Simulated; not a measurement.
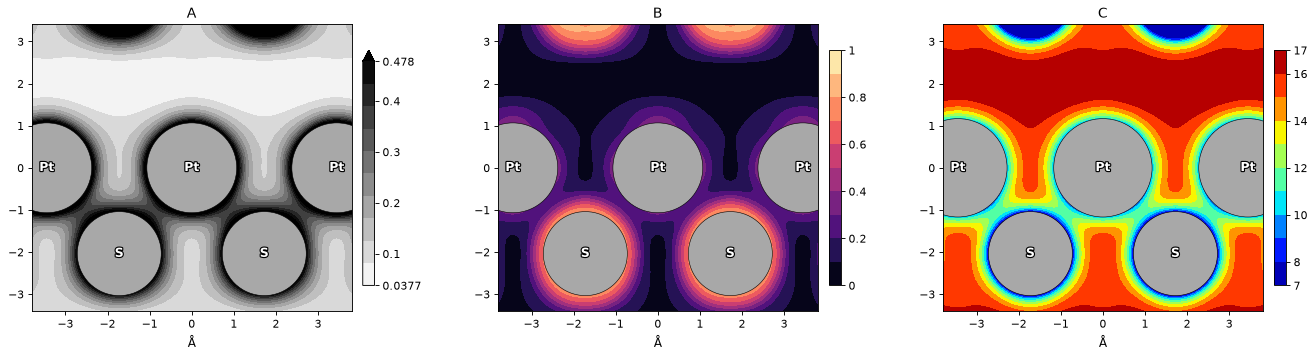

PtS: 3 fields on the (110) plane of the conventional cell, with unlabelled colour scales. Grey discs cover the atomic cores.

Space group P-6m2; a generated structure, not necessarily the stable one; built by placing these elements on a known structure type; computed pressure about −17 GPa in this cell.

Method: Kohn-Sham DFT of a periodic cell, r2SCAN0, built-in PAW.

Question: The panels show electron localisation function, electrostatic potential energy of an electron and valence pseudo-density in some order. Assign them.

Answer: Panel A: valence pseudo-density. Panel B: electron localisation function. Panel C: electrostatic potential energy of an electron (low next to the atoms, rising into the space between them). From the grid: Pt–S (2.67 Å): ρ is about 0.38 e/Å³ halfway; the ELF peaks at about 0.85 in the valence shell of S, 0.8 Å from its nucleus, and drops to about 0.25 between the two atoms.

Timing: the r2SCAN0 single point behind this (2 atoms in its input) took 21 s of wall time on one NVIDIA H100 GPU, with 2 threads of AMD EPYC 7R13 (Zen 3). The host was shared, and the program was a development build.
